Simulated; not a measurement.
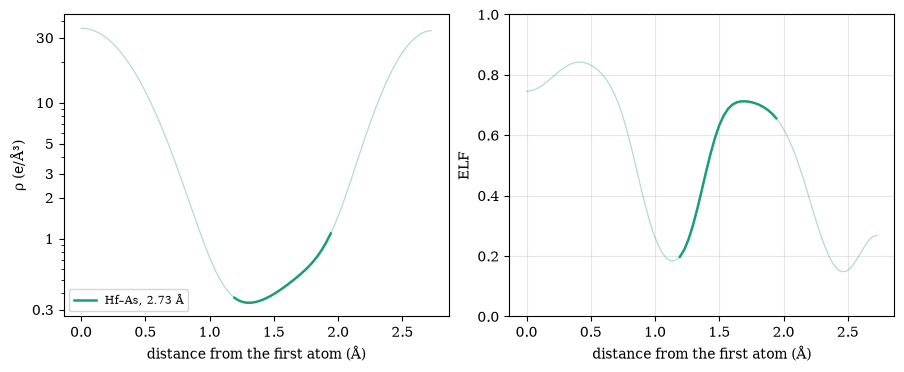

Figure 1: HfAs. Valence charge density (pseudo) and ELF along straight lines between neighbouring atoms. Thin, pale parts lie inside the atomic spheres.

Space group P6₃/mmc; started from the antiNiAs prototype, which need not be the ambient phase.

These are results of DFT r2SCAN, scalar-relativistic, plane waves, PAW, not measurements.

The density is the valence pseudo-density of a PAW calculation; it isn't the true density close to the nuclei.

```cif
data_structure
_symmetry_space_group_name_H-M 'P 1'
_symmetry_Int_Tables_number 1
_cell_length_a 3.7073
_cell_length_b 3.7073
_cell_length_c 6.7535
_cell_angle_alpha 90.000
_cell_angle_beta 90.000
_cell_angle_gamma 120.000
_cell_volume 80.39
loop_
_atom_site_label
_atom_site_type_symbol
_atom_site_fract_x
_atom_site_fract_y
_atom_site_fract_z
_atom_site_occupancy
Hf1 Hf 0.33333 0.66667 0.25000 1
Hf2 Hf 0.66667 0.33333 0.75000 1
As1 As 0.00000 0.00000 0.00000 1
As2 As 0.00000 0.00000 0.50000 1
```

Question: What can be read from the curves?

Answer: Hf–As (2.73 Å): the density is about 0.34 e/Å³ at the midpoint; the ELF is about 0.40 at the midpoint.

The r2SCAN single point behind this (4 atoms in its input) needed 20 s of wall time on 2 threads of Arm Neoverse V1, with a peak memory of 0.68 GiB. Command: `dft run input.yaml --threads 2 --pin off --max-ram 2662MiB --backend cpu --events-out ev --progress --plain --runs-dir out`. The host was shared with other jobs. The program was a development build.
